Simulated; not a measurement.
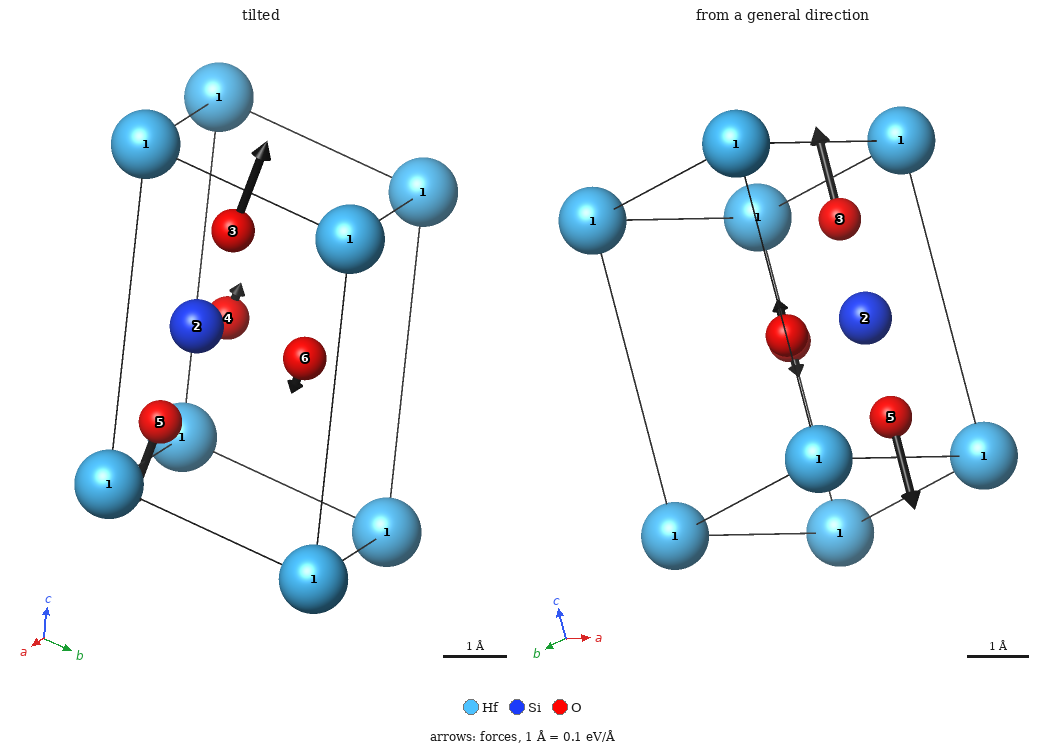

The figure gives a spheres-only picture of the atoms, viewed slightly off an axis and from a general direction. The cell (the run's own, in a reduced setting) is drawn as a box. The arrows are the computed forces on the atoms.

System: HfSiO4. Electronic-structure method: DFT, PBE, plane waves, PAW. Parameters: plane waves up to 420 eV, k-points about 0.24 Å⁻¹ apart, Fermi-Dirac smearing of 0.02 eV, no spin polarisation.

Is this an equilibrium geometry?

Answer. No. The atoms still feel forces of up to about 0.13 eV/Å, above a usual threshold of 0.01 to 0.03 eV/Å.

Where is the maximum force, and how large is it?

Answer. O3 and O5, about 0.13 eV/Å.

It derives from a structure type filled with these elements by a generator (whether the compound takes this form wasn't checked). Earlier steps of the study, as a rule a relaxation of our own, may have changed the cell and positions, so they can lie some per cent off the listed ones. An electronic-structure calculation with the program was run on it.

The PBE band structure behind this (6 atoms in its input) took 9.9 s (wall time) on 4 threads of Arm Neoverse V2, with a peak memory of 0.52 GiB. The host was shared, so the time is rough. The program was a development build.
